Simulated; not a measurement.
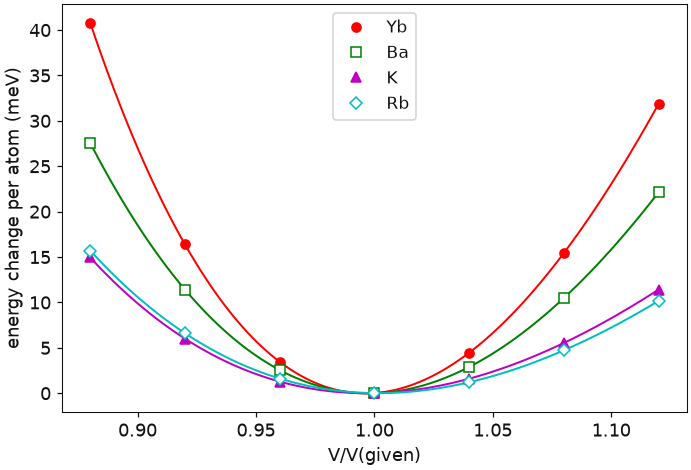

The picture above shows the energy change per atom against V/V(given), with one curve for each element, for Ba, K, Rb and Yb (all in space group Im-3m (No. 229)).

Method: plane-wave DFT, scalar-relativistic PAW made under PBE with cores redone for the functional, no dispersion; the given relaxed cell is scaled uniformly, energy at zero smearing counts from the unscaled cell, pressure at the given Fermi-Dirac smearing is positive in compression. Level: LDA, no spin polarisation.

wave cutoff 420 eV; smearing width 0.1 eV.

Settings that differ: Yb: k mesh 13×13×13; Ba: k mesh 15×15×15; K: k mesh 15×15×15; Rb: k mesh 14×14×14; V(given) differs: Yb 29.27 Å³/atom, Ba 53.85 Å³/atom, K 64.33 Å³/atom, Rb 77.51 Å³/atom.

The numbers behind the figure:

Yb:
```tsv
V/V(given)	energy change per atom (meV)
0.88	40.78
0.92	16.38
0.96	3.45
1.00	0.00
1.04	4.45
1.08	15.44
1.12	31.86
```

Ba:
```tsv
V/V(given)	energy change per atom (meV)
0.88	27.56
0.92	11.39
0.96	2.55
1.00	0.00
1.04	2.88
1.08	10.46
1.12	22.13
```

K:
```tsv
V/V(given)	energy change per atom (meV)
0.88	14.94
0.92	6.00
0.96	1.27
1.00	0.00
1.04	1.59
1.08	5.53
1.12	11.41
```

Rb:
```tsv
V/V(given)	energy change per atom (meV)
0.88	15.70
0.92	6.60
0.96	1.61
1.00	0.00
1.04	1.20
1.08	4.72
1.12	10.16
```

Time and hardware: 28 timed runs behind this took 0.47 to 1.9 s of wall time each (median 1 s), on 2 to 4 threads (processor not recorded). The program was a development build.
